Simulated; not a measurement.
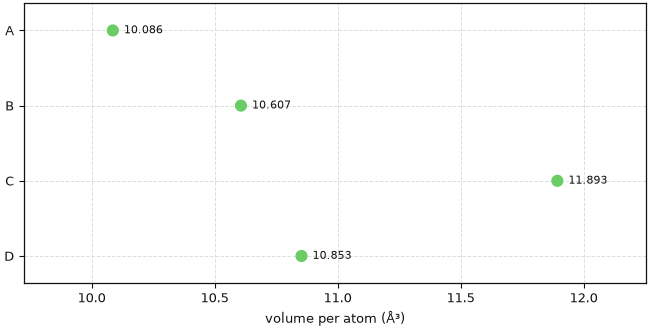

Plotted: volume per atom by functional for Ga₂O₃. The labels are replaced by letters. In alphabetical order the cases are: LDA; PBE; PBEsol; r2SCAN.

Method: relaxed lattice of one prototype by several density functionals, zero stress, symmetry kept, spin-unpolarised plane waves.

prototype A-type La2O3; atoms in cell 5; periodic directions 3.

> Which letter stands for which functional?

A: LDA (10.1 Å³); B: r2SCAN (10.6 Å³); C: PBE (11.9 Å³); D: PBEsol (10.9 Å³).

Run times: 4 timed runs behind this (inputs of 5 atoms) took 25 to 78 s of wall time each, on 2 threads of AMD EPYC 7R13 (Zen 3). The hosts were shared, so the times are rough. The program was a development build.
